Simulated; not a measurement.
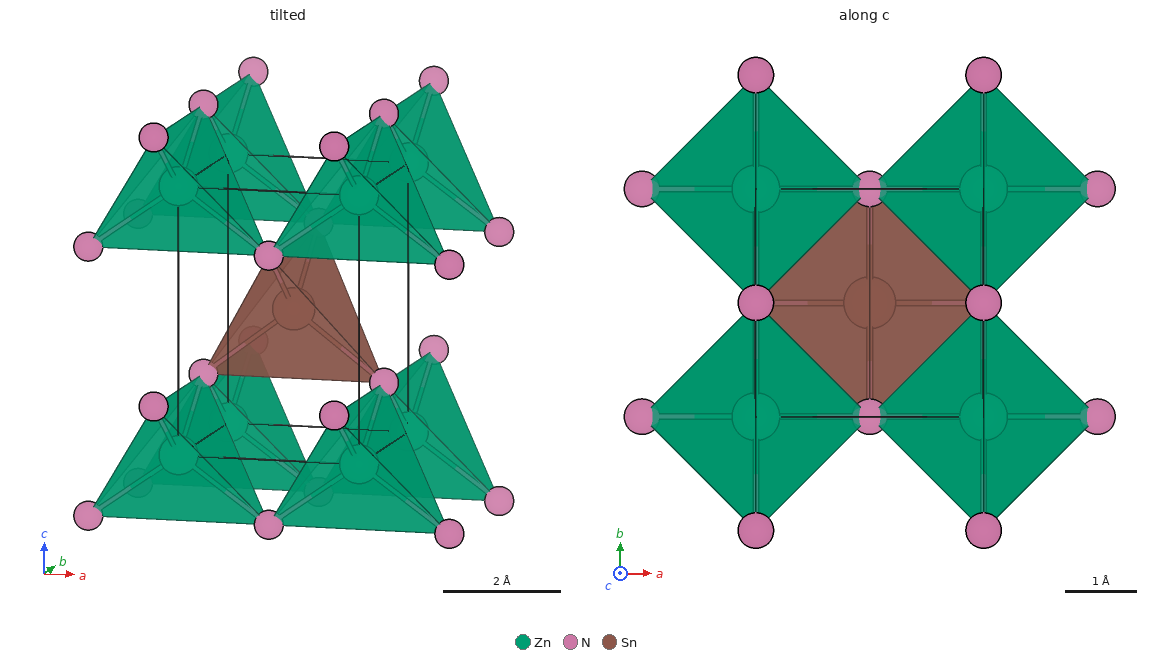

Structure drawing (polyhedral), viewed slightly off an axis and along the c axis. One conventional unit cell is outlined, and atoms on its boundary appear in each equivalent place. A few atoms beyond the faces are included.

ZnSnN2, space group P-4m2 (No. 115), a = 3.217 Å, b = 3.217 Å, c = 4.700 Å, α = 90.00°, β = 90.00°, γ = 90.00°. The initial geometry was a structure type filled with these elements by a generator (whether the compound takes this form wasn't checked). The cell was then strained or its atoms displaced on purpose. It was run through an electronic-structure code as a DFT input.

This one geometry was computed with an electronic-structure code (DFT, plane waves, PAW) at three levels of theory: HSE06, r2SCAN and PBE. It was relaxed with r2SCAN and then strained.

Which level gives the highest pressure at this volume, and what does that say about its equilibrium volume?

Highest: PBE (24.7 GPa), which points to the largest equilibrium volume. Lowest, with the smallest volume: HSE06 (19.3 GPa). Levels within 0.5 GPa of each other can't be told apart.

How does the band gap change with the level of theory?

PBE: a gap of 0.24 eV, direct; r2SCAN: a gap of 0.55 eV, direct; HSE06: a gap of 1.44 eV, direct.

Collect the results in a table.

| level | cutoff (eV) | k-mesh of the run's cell | gap (eV) | pressure (GPa) |
| --- | --- | --- | --- | --- |
| HSE06 | 420 | 6×6×4 | 1.44 | 19.3 |
| r2SCAN | 500 | 8×8×6 | 0.55 | 19.9 |
| PBE | 420 | 8×8×6 | 0.24 | 24.7 |

Gaps are taken on the k-mesh, the band path or extra points of each run.

Wall time of the runs with 4 atoms in the input: PBE single point, 2.4 s; r2SCAN single point, 5.3 s; HSE06 single point, 55 s. They ran on 4 threads (processor not recorded). This isn't a like-for-like benchmark. The program was a development build.
